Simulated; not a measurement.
Mg2Si

Input

```
crystal:
  lattice:
    - [0.0475344478, 3.1689631853, 3.1689631853]
    - [3.1689631853, 0.0475344478, 3.1689631853]
    - [3.2164976331, 3.2164976331, 0.0]
  atoms:
    - { symbol: Si, position: [0.0, 0.0, 0.0] }
    - { symbol: Mg, position: [0.2488965134, 0.2488965134, 0.2511034866] }
    - { symbol: Mg, position: [0.7511034866, 0.7511034866, 0.7488965134] }
kpoints:
  mp_grid: { grid: [8, 8, 8] }
  band_path:
    path:
      - [0.0, 0.0, 0.0]
      - [0.5, 0.0, 0.5]
      - [0.625, 0.25, 0.625]
      - [0.375, 0.375, 0.75]
      - [0.5, 0.5, 0.5]
      - [0.5, 0.25, 0.75]
      - [0.5, 0.5, 0.0]
    npoints: 1
hamiltonian:
  xc: pbe
scf:
  occupations: { method: fermi_dirac, width: 0.02 }
  n_extra_bands: 4
output:
  forces: true
  stress: true
  eigenvalues: true
  write_density: true
  write_potential: true
  elf: true
  volumetric_format: npy
```

Launched as:

```sh
dft run input.yaml --threads 4 --pin off --max-ram 4608MiB --backend cpu --events-out ev --progress --plain --runs-dir out
```

Below, planes, directions and counts refer to the conventional cell (a = 4.41 Å, b = 4.55 Å, c = 6.34 Å, α = 90.00°, β = 90.00°, γ = 90.00°).

Space group Immm; started from the antifluorite prototype, which need not be the ambient phase; changed on purpose from its base cell (shear xy strain +3.0%).

Level of theory: DFT, PBE, plane waves, PAW.

In a PAW calculation such maps are meaningful between the atoms, not at the nuclei.

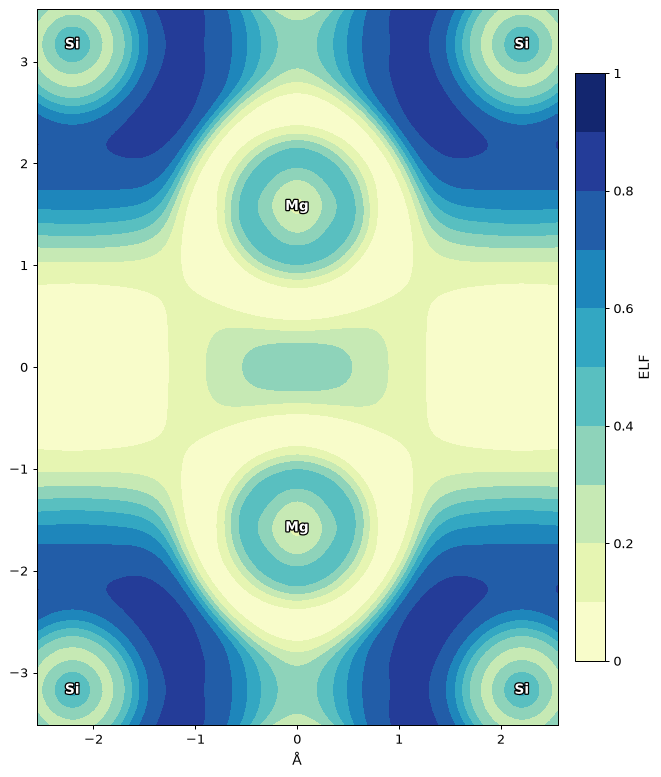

Figure 1. Electron localisation function on the (010) plane of the conventional cell.

> What does the map show?

- The plane passes through Si and Mg nuclei.
- Mg–Si (2.72 Å): the ELF peaks at about 0.85 in the valence shell of Si, 1.1 Å from its nucleus, and is about 0.80 at the midpoint.

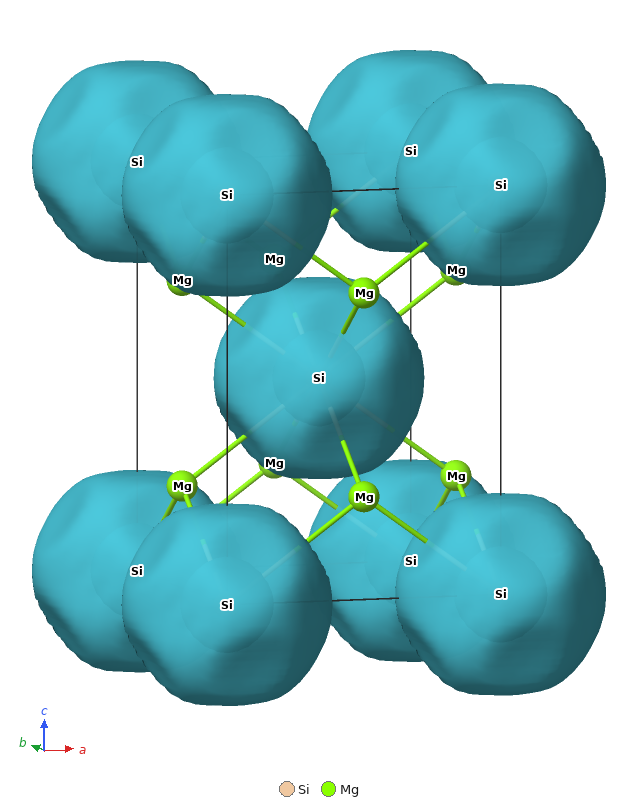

Figure 2. Isosurface of the ELF at 0.65 (cyan), seen slightly off an axis. Only the valence region is drawn (cores and ρ < 0.01 e/Å³ removed). Sticks mark near contacts.

> Where are the electrons localised?

At this value the surface marks out two regions wrapped around Si (the valence shell of each), counted in one cell of 6 atoms. Regions shared between cells count once.


 Mg–Si (2.77 Å): the ELF peaks at about 0.85 in the valence shell of Si, 1.1 Å from its nucleus, and is about 0.80 at the midpoint.

Cost: the PBE single point behind this (3 atoms in its input) took 3 s on 4 threads of Intel Xeon at 2.5 GHz (Skylake/Cascade Lake), with a peak memory of 0.42 GiB. The host was shared, and the program was a development build.
